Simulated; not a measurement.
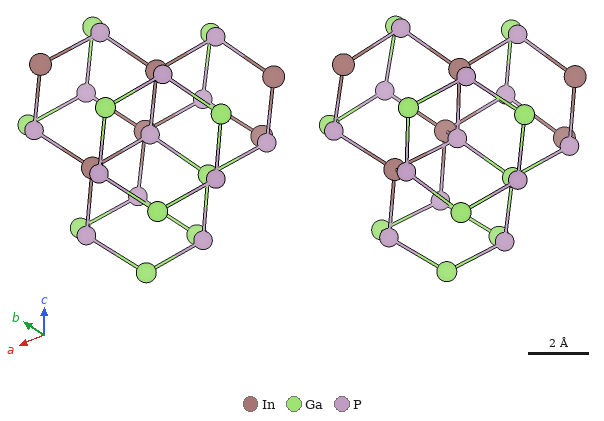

Two geometries of solid In12Ga20P32 (a generated structure, set up in P1), drawn at one scale. One is the start of a relaxation, the other its converged end. The picture is a ball-and-stick view of the atoms within 5.0 Å of the atom that moves most (axes of the cell of the calculation (origin shifted)), seen from a free direction.

The calculation used an electronic-structure code, DFT, PBEsol, PAW, plane waves. (plane-wave cutoff 420 eV; k-point mesh 1 × 1 × 1; mesh shifted by (0.25, 0.25, 0.25); no spin polarisation; cell relaxed at fixed shape; force threshold 0.03 eV/Å; at most 80 steps)

### Which geometry has the lower energy?

The right one is the relaxed one. The atom that moves furthest relative to the cell is a P atom (0.22 Å along [−1 −1 −1]). By element the largest moves are P 0.22 Å, Ga 0.14 Å, In 0.14 Å. Cell: a = b = c 11.211 → 11.205 Å (−0.1 %). Volume −0.2 %. Among the contacts that change: In–P 2.382 → 2.519 Å, In–P 2.412 → 2.537 Å, In–P 2.404 → 2.515 Å, Ga–P 2.452 → 2.357 Å. Among the angles between lasting bonds that change: In–P–Ga 106.9° → 114.3°, P–In–P 107.4° → 114.1°, P–In–P 110.8° → 104.6°. The space group stays P1 (No. 1). The energy falls by 56.4 meV per atom in 4 geometry steps. The largest force component goes from 2 to 0.017 eV/Å. Pressure: 1.06 GPa at the start and 0.00 GPa at the end.

The run behind this (64 atoms in its input) took 4.9 s on one NVIDIA GB200 GPU, with 8 threads of Arm Neoverse V2. The command was `dft run in.yaml --threads 8 --pin off --max-ram 118750MiB --runs-dir r --events-out ev --progress --plain --backend cuda --devices 0, --max-vram 170GiB`. The host was shared with other jobs. The program was a development build.
